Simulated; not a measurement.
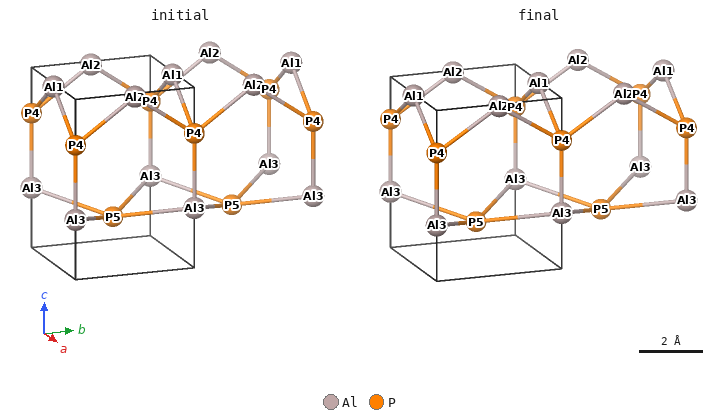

The structure of crystalline Al3P2 (a generated structure, set up in P4mm) before (left) and after (right) a relaxation, at one scale.

A ball-and-stick model of the cell of the calculation, repeated 1 × 2 × 1 with one cell outlined, seen slightly off an axis.

These are results of an electronic-structure code, DFT PBE, scalar-relativistic, plane waves, PAW, not measurements. (plane-wave cutoff 420 eV; k-point mesh 10 × 10 × 6; occupations gaussian; smearing width 0.1 eV; no spin polarisation; cell and atoms relaxed; force threshold 0.01 eV/Å; at most 80 steps)

> What changed between the two?

The atom that moves furthest relative to the cell is P5 (0.077 Å along −c). Largest moves by element: P 0.077 Å, Al 0.036 Å. The volume changes by +4.6 %, with a = b 4.051 → 4.256 Å (+5.1 %), c 5.985 → 5.670 Å (−5.3 %). Near-neighbour distances that change, for instance: Al3–P5 2.932 → 3.077 Å, Al3–P4 2.477 → 2.409 Å, Al1–P4 2.471 → 2.517 Å, Al1–P5 2.502 → 2.482 Å. Among the angles between lasting bonds that change: P5–Al1–P5 108.1° → 118.0°, Al1–P5–Al1 108.1° → 118.0°, P4–Al1–P4 110.1° → 115.5°. The space group stays P4mm (No. 99). After 8 accepted moves (10 points after the start) the energy has fallen by 25.6 meV per atom. Largest force component: 0.24 eV/Å at the start, 0.00057 eV/Å at the end. The pressure goes from 0.64 to 0.00 GPa. The SCF was repeated twice at an unchanged geometry on a basis and grid sized afresh for the cell, which shifted the energy by 0.5 meV per atom at most.

The PBE cell relaxation behind this (5 atoms in its input) needed 1.9 min of wall time on one thread of Intel Xeon Platinum 8488C (Sapphire Rapids), with a peak memory of 0.47 GiB. The command was `dft run input.yaml --threads 1 --pin off --max-ram 2560MiB --backend cpu --events-out ev --progress --plain --runs-dir out`. The host was shared with other jobs. The program was a development build.
